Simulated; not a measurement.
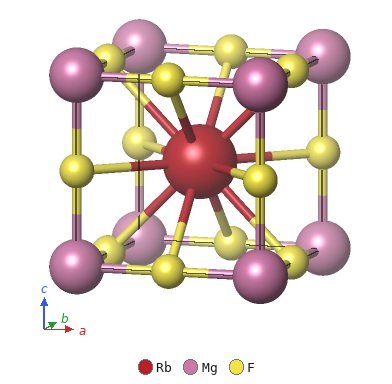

A ball-and-stick rendering, viewed slightly off an axis. Thin lines show the conventional unit cell, with boundary atoms drawn in all their periodic places. Cell: a = 4.10 Å, b = 4.10 Å, c = 4.10 Å, α = 90.00°, β = 90.00°, γ = 90.00°.

The structure is a generated cell, made by putting these elements into a known structure type (the compound may or may not exist in this form); no relaxation was done. A calculation with the program used it as input.

### Describe the arrangement of the atoms.

The formula is RbMgF3. It is primitive cubic, space group Pm-3m (No. 221). It belongs to the family called cubic perovskite. The cell holds 5 atoms (1 Rb, 1 Mg, 3 F), Z = 1. Around each Rb lie twelve F in a cuboctahedral arrangement at about 2.9 Å. The neighbours of Mg are six F in an octahedral arrangement at about 2.1 Å. The coordination shell of F holds four Rb and two Mg in a distorted octahedral arrangement (about 2.9 Å to Rb, 2.1 Å to Mg). The bonds build a three-dimensional framework.

Electronic-structure method: unnamed code, DFT, PAW plane waves, r2SCAN. Parameters: wavefunction cutoff 500 eV, k-point mesh 6×6×6, Fermi-Dirac smearing of 0.1 eV, no spin polarisation.

### Does it come out as a metal, or with a gap?

An insulator at this level, with a gap of 8.05 eV on the k-mesh.

### Predict the Bader charges.

Rb +0.89 e; Mg +1.80 e; F -0.90 e.

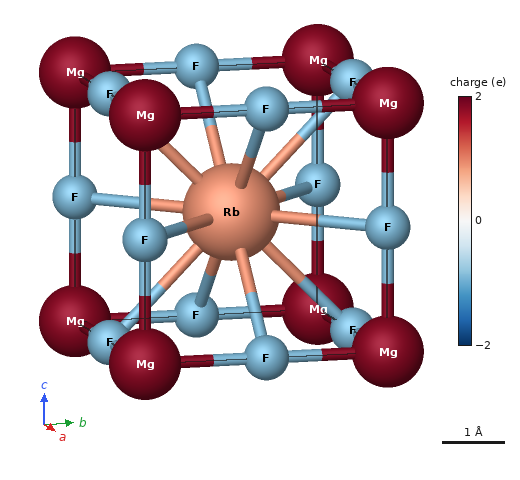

The atoms coloured by those charges. The run's cell of 5 atoms is drawn.

### Is the structure relaxed at this level of theory?

No. All forces vanish to within 0.01 eV/Å. The pressure is -2.2 GPa, so the cell would contract.

Run time: the run behind this (5 atoms in its input) took 27 s (wall time) on one thread (processor not recorded). The program was a development build.
